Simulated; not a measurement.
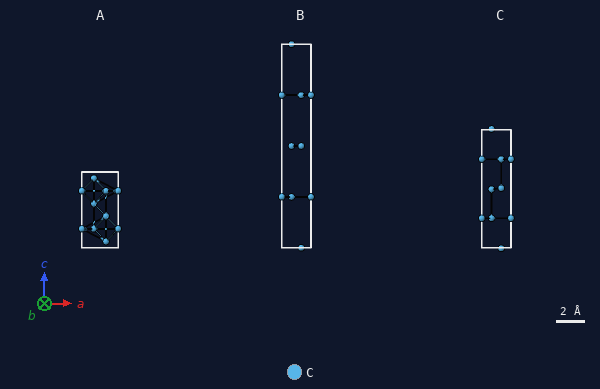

3 geometries from one relaxation of solid C (a generated structure, set up in P6_3/mmc) (coarse preliminary run), in shuffled order. The picture is a ball-and-stick view of the cell of the calculation, seen along the b axis.

Theory: DFT PBE, scalar-relativistic, plane waves, PAW. Set-up: plane-wave cutoff 420 eV; k-point mesh 6 × 6 × 4; occupations gaussian; smearing width 0.1 eV; no spin polarisation; cell and atoms relaxed; force threshold 0.04 eV/Å; at most 70 steps.

> Order the frames from highest to lowest energy.

A, C, B. They are steps 0, 13, 44, at +35.742 eV per cell of the calculation, +8.797 eV per cell of the calculation relative to the last. The largest moves relative to the cell, 1.24 Å, are those of C atoms. The volume changes by +73.3 %, with a = b 3.071 → 2.468 Å (−19.6 %), c 5.556 → 14.910 Å (+168.4 %). Among the contacts that change: C–C 1.856 → 7.457 Å, C–C 2.001 → 3.991 Å, C–C 1.850 → 3.727 Å, C–C 1.999 → 1.425 Å. Bonds break: C–C (1.85 → 3.73 Å), C–C (1.86 → 7.46 Å). The space group stays P6_3/mmc (No. 194). The energy falls by 35.742 eV per cell of the calculation in 39 accepted moves (44 points after the start). The largest force component goes from 1.7 to under 0.0001 eV/Å. Pressure: 50.07 GPa at the start and 0.08 GPa at the end. At 5 points the geometry stayed and the basis and grid were re-selected for the new cell (energy shift of 4.160 eV per cell of the calculation at most each time). The run took 60 s on 1 thread of Intel(R) Xeon(R) 6975P-C (Granite Rapids), with other jobs on the host, peak memory 0.37 GiB.
